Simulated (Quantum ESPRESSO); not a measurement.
## Run report: WS2, geometry relaxation (part 1 of 3)

System: WS2 (3 atoms in the cell).
Method: Kohn-Sham DFT of a periodic cell, PBE, SSSP 1.3 efficiency PBE, no spin polarisation (Quantum ESPRESSO 7.5).

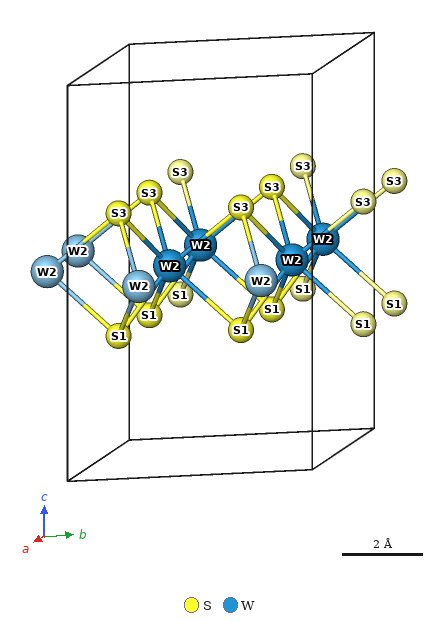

**Figure 1.** The structure as given in the input (ball-and-stick view of the 2 × 2 repeat of the cell, with the vacuum cut short, seen slightly off an axis; neighbours outside the cell are drawn fainter; atoms are numbered from 1 in the order of the input).

### Input
```
&CONTROL
  calculation = 'relax'
  prefix = 'pwscf'
  outdir = './tmp'
  pseudo_dir = './pseudo'
  tprnfor = .true.
  disk_io = 'low'
  nstep = 40
  forc_conv_thr = 0.0004
  etot_conv_thr = 1d-05
/
&SYSTEM
  ibrav = 0
  nat = 3
  ntyp = 2
  ecutwfc = 55
  ecutrho = 440
  nbnd = 20
  occupations = 'smearing'
  smearing = 'gaussian'
  degauss = 0.00146997
/
&ELECTRONS
  conv_thr = 6d-10
  electron_maxstep = 120
  mixing_beta = 0.5
/
&IONS
  ion_dynamics = 'bfgs'
/
ATOMIC_SPECIES
S     32.0600 s_pbe_v1.4.uspp.F.UPF
W    183.8400 W_pbe_v1.2.uspp.F.UPF
CELL_PARAMETERS angstrom
   3.2160600000    0.0000000000    0.0000000000
  -1.6080300000    2.7851896601    0.0000000000
   0.0000000000    0.0000000000   21.1400000000
ATOMIC_POSITIONS crystal
S      0.6666666667    0.3333333333    0.4257332072
W      0.3333333333    0.6666666667    0.5000000000
S      0.6666666667    0.3333333333    0.5742667928
K_POINTS automatic
10 10 1 0 0 0
```

Machine: 1 thread of AMD EPYC 7571, 128 GiB of memory available, shared host.

Launched with:
```bash
OMP_NUM_THREADS=1 pw.x -in pw.in > pw.out
```

### What the program printed
```
This program is part of the open-source Quantum ESPRESSO suite
     for quantum simulation of materials; please cite
         "P. Giannozzi et al., J. Phys.:Condens. Matter 21 395502 (2009);
         "P. Giannozzi et al., J. Phys.:Condens. Matter 29 465901 (2017);
         "P. Giannozzi et al., J. Chem. Phys. 152 154105 (2020);
          URL
     in publications or presentations arising from this work. More details at

     Message from routine setup:
     using ibrav=0 with symmetry is DISCOURAGED, use correct ibrav instead

     G-vector sticks info
     --------------------
     sticks:   dense  smooth     PW     G-vecs:    dense   smooth      PW
     Sum        1123     559    163               199245    70467   11293

     Using Slab Decomposition

     bravais-lattice index     =            0
     lattice parameter (alat)  =       6.0775  a.u.
     unit-cell volume          =    1277.8518 (a.u.)^3
     number of atoms/cell      =            3
     number of atomic types    =            2
     number of electrons       =        26.00
     number of Kohn-Sham states=           20
     kinetic-energy cutoff     =      55.0000  Ry
     charge density cutoff     =     440.0000  Ry
     scf convergence threshold =      6.0E-10
     mixing beta               =       0.5000
     number of iterations used =            8  plain     mixing
     energy convergence thresh.=      1.0E-05
     force convergence thresh. =      4.0E-04
     Exchange-correlation= SLA  PW   PBE  PBE
                           (   1   4   3   4   0   0   0)
     nstep                     =           40

     celldm(1)=   6.077473  celldm(2)=   0.000000  celldm(3)=   0.000000
     celldm(4)=   0.000000  celldm(5)=   0.000000  celldm(6)=   0.000000

     crystal axes: (cart. coord. in units of alat)
               a(1) = (   1.000000   0.000000   0.000000 )
               a(2) = (  -0.500000   0.866025   0.000000 )
               a(3) = (   0.000000   0.000000   6.573260 )

     reciprocal axes: (cart. coord. in units 2 pi/alat)
               b(1) = (  1.000000  0.577350 -0.000000 )
               b(2) = (  0.000000  1.154701  0.000000 )
               b(3) = (  0.000000 -0.000000  0.152132 )

     PseudoPot. # 1 for S  read from file:
     s_pbe_v1.4.uspp.F.UPF
     Pseudo is Ultrasoft + core correction, Zval =  6.0
     Generated by new atomic code, or converted to UPF format
     Using radial grid of  907 points,  6 beta functions with:
                l(1) =   0
                l(2) =   0
                l(3) =   1
                l(4) =   1
                l(5) =   2
                l(6) =   2
     Q(r) pseudized with  8 coefficients,  rinner =    1.300   1.300   1.300
                                                       1.300   1.300

     PseudoPot. # 2 for W  read from file:
     W_pbe_v1.2.uspp.F.UPF
     Pseudo is Ultrasoft + core correction, Zval = 14.0
     Generated by new atomic code, or converted to UPF format
     Using radial grid of  923 points,  8 beta functions with:
                l(1) =   0
                l(2) =   0
                l(3) =   0
                l(4) =   1
                l(5) =   1
                l(6) =   2
                l(7) =   2
                l(8) =   3
     Q(r) pseudized with  6 coefficients,  rinner =    1.350   1.350   1.350
                                                       1.350   1.350   1.350
                                                       1.350

     atomic species   valence    mass     pseudopotential
     S                 6.00    32.06000     S ( 1.00)
     W                14.00   183.84000     W ( 1.00)

     12 Sym. Ops. (no inversion) found

   Cartesian axes

     site n.     atom                  positions (alat units)
         1        S      tau(   1) = (   0.5000000   0.2886751   2.7984553  )
         2        W      tau(   2) = (  -0.0000000   0.5773503   3.2866302  )
         3        S      tau(   3) = (   0.5000000   0.2886751   3.7748052  )

     number of k points=    14  Gaussian smearing, width (Ry)=  0.0015
                       cart. coord. in units 2pi/alat
        k(    1) = (   0.0000000   0.0000000   0.0000000), wk =   0.0200000
        k(    2) = (   0.0000000   0.1154701   0.0000000), wk =   0.1200000
        k(    3) = (   0.0000000   0.2309401   0.0000000), wk =   0.1200000
        k(    4) = (   0.0000000   0.3464102   0.0000000), wk =   0.1200000
        k(    5) = (   0.0000000   0.4618802   0.0000000), wk =   0.1200000
        k(    6) = (   0.0000000  -0.5773503   0.0000000), wk =   0.0600000
        k(    7) = (   0.1000000   0.1732051   0.0000000), wk =   0.1200000
        k(    8) = (   0.1000000   0.2886751   0.0000000), wk =   0.2400000
        k(    9) = (   0.1000000   0.4041452   0.0000000), wk =   0.2400000
        k(   10) = (   0.1000000   0.5196152   0.0000000), wk =   0.2400000
        k(   11) = (   0.2000000   0.3464102   0.0000000), wk =   0.1200000
        k(   12) = (   0.2000000   0.4618802   0.0000000), wk =   0.2400000
        k(   13) = (   0.2000000   0.5773503   0.0000000), wk =   0.1200000
        k(   14) = (   0.3000000   0.5196152   0.0000000), wk =   0.1200000

     Dense  grid:   199245 G-vectors     FFT dimensions: (  45,  45, 270)

     Smooth grid:    70467 G-vectors     FFT dimensions: (  30,  30, 192)

     Initial potential from superposition of free atoms

     starting charge      25.8996, renormalised to      26.0000

     negative rho (up, down):  6.235E-02 0.000E+00
     Starting wfcs are   21 randomized atomic wfcs

     Self-consistent Calculation

     iteration #  1     ecut=    55.00 Ry     beta= 0.50
     Davidson diagonalization with overlap
     ethr =  1.00E-02,  avg # of iterations =  5.6

     Threshold (ethr) on eigenvalues was too large:
     Diagonalizing with lowered threshold

     Davidson diagonalization with overlap
     ethr =  3.63E-04,  avg # of iterations =  4.1

     negative rho (up, down):  6.421E-02 0.000E+00

     total energy              =    -207.49724147 Ry
     estimated scf accuracy    <       0.10531509 Ry

     iteration #  2     ecut=    55.00 Ry     beta= 0.50
     Davidson diagonalization with overlap
     ethr =  4.05E-04,  avg # of iterations =  2.7

     negative rho (up, down):  6.543E-02 0.000E+00

     total energy              =    -207.50402394 Ry
     estimated scf accuracy    <       0.05155910 Ry

     iteration #  3     ecut=    55.00 Ry     beta= 0.50
     Davidson diagonalization with overlap
     ethr =  1.98E-04,  avg # of iterations =  6.3

     negative rho (up, down):  6.622E-02 0.000E+00

     total energy              =    -207.51535455 Ry
     estimated scf accuracy    <       0.03415820 Ry

     iteration #  4     ecut=    55.00 Ry     beta= 0.50
     Davidson diagonalization with overlap
     ethr =  1.31E-04,  avg # of iterations =  1.5

     negative rho (up, down):  6.728E-02 0.000E+00

     total energy              =    -207.51970423 Ry
     estimated scf accuracy    <       0.00075626 Ry

     iteration #  5     ecut=    55.00 Ry     beta= 0.50
     Davidson diagonalization with overlap
     ethr =  2.91E-06,  avg # of iterations =  8.8

     negative rho (up, down):  6.727E-02 0.000E+00

     total energy              =    -207.51985689 Ry
     estimated scf accuracy    <       0.00021963 Ry

     iteration #  6     ecut=    55.00 Ry     beta= 0.50
     Davidson diagonalization with overlap
     ethr =  8.45E-07,  avg # of iterations =  1.8

     negative rho (up, down):  6.719E-02 0.000E+00

     total energy              =    -207.51988642 Ry
     estimated scf accuracy    <       0.00000548 Ry

     iteration #  7     ecut=    55.00 Ry     beta= 0.50
     Davidson diagonalization with overlap
     ethr =  2.11E-08,  avg # of iterations =  4.6

     negative rho (up, down):  6.712E-02 0.000E+00

     total energy              =    -207.51989029 Ry
     estimated scf accuracy    <       0.00000067 Ry

     iteration #  8     ecut=    55.00 Ry     beta= 0.50
     Davidson diagonalization with overlap
     ethr =  2.56E-09,  avg # of iterations =  2.9

     negative rho (up, down):  6.709E-02 0.000E+00

     total energy              =    -207.51989044 Ry
     estimated scf accuracy    <       0.00000004 Ry

     iteration #  9     ecut=    55.00 Ry     beta= 0.50
     Davidson diagonalization with overlap
     ethr =  1.52E-10,  avg # of iterations =  3.1

     negative rho (up, down):  6.709E-02 0.000E+00

     total energy              =    -207.51989046 Ry
     estimated scf accuracy    <       0.00000001 Ry

     iteration # 10     ecut=    55.00 Ry     beta= 0.50
     Davidson diagonalization with overlap
     ethr =  5.29E-11,  avg # of iterations =  2.0

     negative rho (up, down):  6.709E-02 0.000E+00

     End of self-consistent calculation

          k = 0.0000 0.0000 0.0000 (  8741 PWs)   bands (ev):

   -75.0865 -39.2962 -39.1744 -39.1744 -15.6121 -14.0131  -7.2001  -3.8399
    -3.8399  -3.0128  -2.6422  -2.6422  -0.9602   1.8076   1.8076   1.9621
     1.9621   3.8581   4.3635   4.4278

          k = 0.0000 0.1155 0.0000 (  8781 PWs)   bands (ev):

   -75.0851 -39.2911 -39.2032 -39.1812 -15.4560 -13.9559  -7.0124  -4.2446
    -3.6879  -3.5598  -2.8822  -2.3740  -1.0613   1.6262   1.6918   1.8271
     2.0948   4.2885   4.5569   4.8194

          k = 0.0000 0.2309 0.0000 (  8771 PWs)   bands (ev):

   -75.0816 -39.2777 -39.2777 -39.1987 -15.0227 -13.7978  -6.5420  -5.0941
    -4.3469  -3.3978  -3.2857  -2.4506  -1.4903   1.2997   1.5720   1.8355
     2.6974   4.9146   5.1106   5.5549

          k = 0.0000 0.3464 0.0000 (  8794 PWs)   bands (ev):

   -75.0772 -39.3685 -39.2610 -39.2203 -14.4211 -13.5826  -6.4548  -5.5072
    -5.1418  -3.9022  -2.7969  -2.7620  -2.0444   1.4509   1.4612   2.3724
     3.2297   5.5726   5.9258   6.1724

          k = 0.0000 0.4619 0.0000 (  8826 PWs)   bands (ev):

   -75.0737 -39.4409 -39.2475 -39.2376 -13.8527 -13.3882  -7.0602  -5.7622
    -5.3292  -4.2454  -2.9829  -2.4378  -2.0823   1.5954   1.8636   2.8451
     3.5302   4.8136   6.4698   6.4903

          k = 0.0000-0.5774 0.0000 (  8820 PWs)   bands (ev):

   -75.0723 -39.4683 -39.2442 -39.2424 -13.6063 -13.3080  -7.3423  -5.9994
    -5.3221  -4.3654  -3.0522  -2.3175  -1.8846   1.7239   2.1790   2.9928
     3.6195   4.0225   6.6079   6.7867

          k = 0.1000 0.1732 0.0000 (  8809 PWs)   bands (ev):

   -75.0827 -39.2818 -39.2527 -39.1954 -15.1609 -13.8478  -6.6719  -4.8520
    -4.0497  -3.4542  -3.4380  -2.2386  -1.3266   1.3108   1.6335   1.6346
     2.6101   4.7513   4.9325   5.3849

          k = 0.1000 0.2887 0.0000 (  8779 PWs)   bands (ev):

   -75.0787 -39.3303 -39.2668 -39.2199 -14.6401 -13.6584  -6.2552  -5.5156
    -4.7474  -4.0762  -3.1584  -2.3865  -1.7912   1.1131   1.6347   1.9189
     3.2306   5.4583   5.6398   6.1247

          k = 0.1000 0.4041 0.0000 (  8793 PWs)   bands (ev):

   -75.0748 -39.4066 -39.2517 -39.2446 -14.0432 -13.4462  -6.6743  -5.5489
    -5.3522  -4.3206  -3.1233  -2.7419  -1.9004   1.3252   1.8404   2.4802
     3.5510   5.7041   6.3636   6.5088

          k = 0.1000 0.5196 0.0000 (  8807 PWs)   bands (ev):

   -75.0723 -39.4532 -39.2599 -39.2424 -13.6164 -13.3005  -7.1289  -6.0445
    -5.2709  -4.3820  -3.0545  -3.0056  -1.6608   1.6307   2.1424   3.0077
     3.4295   4.5219   7.0018   7.1477

          k = 0.2000 0.3464 0.0000 (  8759 PWs)   bands (ev):

   -75.0752 -39.3839 -39.2571 -39.2533 -14.1152 -13.4657  -6.3837  -5.4158
    -5.3827  -4.4972  -3.5643  -2.5154  -1.8258   1.1475   1.8851   2.1491
     3.7013   6.2284   6.4661   6.5127

          k = 0.2000 0.4619 0.0000 (  8820 PWs)   bands (ev):

   -75.0723 -39.4214 -39.2926 -39.2424 -13.6325 -13.2884  -6.6817  -6.1114
    -5.1396  -4.4332  -4.0472  -2.8925  -1.5842   1.4188   2.1468   2.4873
     3.8679   5.5140   7.0467   7.4045

          k = 0.2000 0.5774 0.0000 (  8829 PWs)   bands (ev):

   -75.0712 -39.4345 -39.3073 -39.2382 -13.4296 -13.2141  -6.7889  -6.3789
    -5.1928  -4.3273  -4.1353  -3.1187  -1.3316   1.2481   2.5650   2.6366
     3.8723   4.8706   7.1547   8.2691

          k = 0.3000 0.5196 0.0000 (  8847 PWs)   bands (ev):

   -75.0708 -39.4077 -39.3452 -39.2367 -13.3605 -13.1769  -6.5299  -6.4029
    -5.1941  -4.7808  -4.2393  -3.2131  -1.1453   0.9123   2.3977   2.7663
     4.2349   5.4904   6.2669   8.1163

     the Fermi energy is     0.6171 ev

!    total energy              =    -207.51989046 Ry
     estimated scf accuracy    <          2.3E-10 Ry
     smearing contrib. (-TS)   =      -0.00000000 Ry
     internal energy E=F+TS    =    -207.51989046 Ry

     The total energy is F=E-TS. E is the sum of the following terms:
     one-electron contribution =   -1179.69322935 Ry
     hartree contribution      =     589.13305949 Ry
     xc contribution           =     -58.13025909 Ry
     ewald contribution        =     441.17053849 Ry

     convergence has been achieved in  10 iterations

     negative rho (up, down):  6.709E-02 0.000E+00

     Forces acting on atoms (cartesian axes, Ry/au):

     atom    1 type  1   force =    -0.00000000   -0.00000000    0.00556058
     atom    2 type  2   force =    -0.00000000   -0.00000000    0.00000000
     atom    3 type  1   force =     0.00000000    0.00000000   -0.00556058

     Total force =     0.007864     Total SCF correction =     0.000028

     BFGS Geometry Optimization
     Energy error            =      6.2E-05 Ry
     Gradient error          =      5.6E-03 Ry/Bohr

     number of scf cycles    =   1
     number of bfgs steps    =   0

     energy             new  =    -207.5198904592 Ry

     new trust radius        =       0.0055605765 bohr
     new conv_thr            =       0.0000000006 Ry

ATOMIC_POSITIONS (crystal)
S                0.6666666667        0.3333333333        0.4258723997
W                0.3333333333        0.6666666667        0.5000000000
S                0.6666666667        0.3333333333        0.5741276003

     NEW-OLD atomic charge density approx. for the potential

     negative rho (up, down):  6.708E-02 0.000E+00

     Self-consistent Calculation

     iteration #  1     ecut=    55.00 Ry     beta= 0.50
     Davidson diagonalization with overlap
     ethr =  1.00E-06,  avg # of iterations =  4.0

     Threshold (ethr) on eigenvalues was too large:
     Diagonalizing with lowered threshold

     Davidson diagonalization with overlap
     ethr =  1.38E-08,  avg # of iterations =  4.1

     negative rho (up, down):  6.708E-02 0.000E+00

     total energy              =    -207.51993884 Ry
     estimated scf accuracy    <       0.00000359 Ry

     iteration #  2     ecut=    55.00 Ry     beta= 0.50
     Davidson diagonalization with overlap
     ethr =  1.38E-08,  avg # of iterations =  2.0

     negative rho (up, down):  6.708E-02 0.000E+00

     total energy              =    -207.51993884 Ry
     estimated scf accuracy    <       0.00000743 Ry

     iteration #  3     ecut=    55.00 Ry     beta= 0.50
     Davidson diagonalization with overlap
     ethr =  1.38E-08,  avg # of iterations =  2.0

     negative rho (up, down):  6.708E-02 0.000E+00

     total energy              =    -207.51994004 Ry
     estimated scf accuracy    <       0.00000020 Ry

     iteration #  4     ecut=    55.00 Ry     beta= 0.50
     Davidson diagonalization with overlap
     ethr =  7.68E-10,  avg # of iterations =  2.0

     negative rho (up, down):  6.708E-02 0.000E+00

     total energy              =    -207.51994006 Ry
     estimated scf accuracy    <       0.00000001 Ry

     iteration #  5     ecut=    55.00 Ry     beta= 0.50
     Davidson diagonalization with overlap
     ethr =  5.03E-11,  avg # of iterations =  2.9

     negative rho (up, down):  6.708E-02 0.000E+00

     total energy              =    -207.51994006 Ry
     estimated scf accuracy    <          6.3E-10 Ry

     iteration #  6     ecut=    55.00 Ry     beta= 0.50
     Davidson diagonalization with overlap
     ethr =  2.43E-12,  avg # of iterations =  4.0

     negative rho (up, down):  6.708E-02 0.000E+00

     End of self-consistent calculation

          k = 0.0000 0.0000 0.0000 (  8741 PWs)   bands (ev):

   -75.0852 -39.2961 -39.1751 -39.1751 -15.6257 -14.0151  -7.2073  -3.8593
    -3.8593  -3.0070  -2.6568  -2.6568  -0.9514   1.8069   1.8069   1.9695
     1.9695   3.8584   4.3639   4.4256

          k = 0.0000 0.1155 0.0000 (  8781 PWs)   bands (ev):

   -75.0838 -39.2910 -39.2039 -39.1819 -15.4695 -13.9582  -7.0199  -4.2631
    -3.7070  -3.5644  -2.8969  -2.3770  -1.0543   1.6343   1.6915   1.8337
     2.0954   4.2902   4.5572   4.8185

          k = 0.0000 0.2309 0.0000 (  8771 PWs)   bands (ev):

   -75.0803 -39.2786 -39.2775 -39.1994 -15.0357 -13.8012  -6.5510  -5.1096
    -4.3543  -3.4125  -3.3037  -2.4480  -1.4876   1.3087   1.5766   1.8367
     2.7013   4.9163   5.1108   5.5565

          k = 0.0000 0.3464 0.0000 (  8794 PWs)   bands (ev):

   -75.0759 -39.3695 -39.2609 -39.2210 -14.4337 -13.5877  -6.4690  -5.5150
    -5.1489  -3.9171  -2.8126  -2.7573  -2.0456   1.4587   1.4624   2.3761
     3.2376   5.5761   5.9256   6.1777

          k = 0.0000 0.4619 0.0000 (  8826 PWs)   bands (ev):

   -75.0723 -39.4421 -39.2473 -39.2384 -13.8652 -13.3949  -7.0723  -5.7677
    -5.3372  -4.2604  -2.9777  -2.4505  -2.0847   1.5926   1.8669   2.8504
     3.5411   4.8153   6.4770   6.4917

          k = 0.0000-0.5774 0.0000 (  8820 PWs)   bands (ev):

   -75.0710 -39.4695 -39.2450 -39.2421 -13.6189 -13.3153  -7.3527  -6.0041
    -5.3309  -4.3804  -3.0470  -2.3287  -1.8865   1.7191   2.1778   2.9983
     3.6314   4.0237   6.6117   6.7999

          k = 0.1000 0.1732 0.0000 (  8809 PWs)   bands (ev):

   -75.0814 -39.2817 -39.2536 -39.1961 -15.1741 -13.8509  -6.6802  -4.8688
    -4.0563  -3.4676  -3.4562  -2.2386  -1.3227   1.3194   1.6336   1.6401
     2.6135   4.7529   4.9328   5.3863

          k = 0.1000 0.2887 0.0000 (  8779 PWs)   bands (ev):

   -75.0774 -39.3313 -39.2666 -39.2207 -14.6528 -13.6629  -6.2679  -5.5263
    -4.7560  -4.0871  -3.1734  -2.3843  -1.7926   1.1202   1.6387   1.9205
     3.2383   5.4598   5.6398   6.1266

          k = 0.1000 0.4041 0.0000 (  8793 PWs)   bands (ev):

   -75.0734 -39.4077 -39.2515 -39.2455 -14.0557 -13.4523  -6.6879  -5.5573
    -5.3594  -4.3310  -3.1335  -2.7383  -1.9061   1.3298   1.8398   2.4846
     3.5616   5.7088   6.3684   6.5087

          k = 0.1000 0.5196 0.0000 (  8807 PWs)   bands (ev):
```

Timing: the PBE relaxation behind this (3 atoms in its input) took 11 min on one thread of AMD EPYC 7571. The machine was shared with other jobs, which can slow a run.
